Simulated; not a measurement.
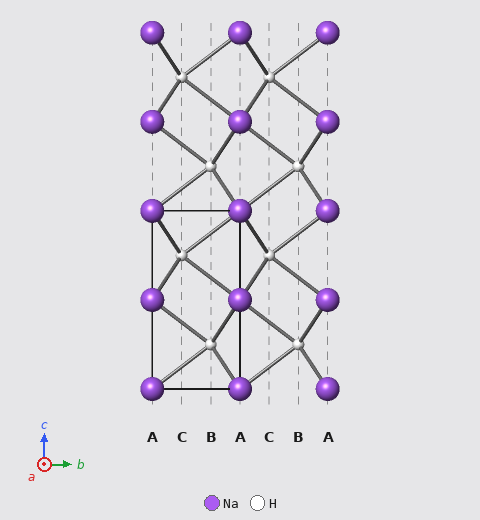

Projection along an edge of the hexagonal mesh, stacking direction c upwards. The dashed lines mark the three columns A (0, 0), B (1/3, 2/3) and C (2/3, 1/3). The sequence starts with the first layer at or above the cell's origin.

NaH: the end point of a relaxation with DFT PBE, scalar-relativistic, plane waves, PAW; the starting structure was generated, so it need not be a known form of this composition.

Question: Give the sequence of layers in one repeat, with element and column.

Answer: Na(A) – H(B) – Na(A) – H(C) (four layers in 5.88 Å).

Question: How are the H layers alone stacked?

Answer: H layers alone: BC, the hexagonal close-packed type.

Question: Which positions between or in the H layers do the other atoms fill?

Answer: Na: two octahedral sites in each hexagonal cell.

Time and hardware: the PBE cell relaxation behind this (4 atoms in its input) took 8.7 s (wall time) on one thread of Arm Neoverse V1, with a peak memory of 0.32 GiB. The host was shared, and the program was a development build.
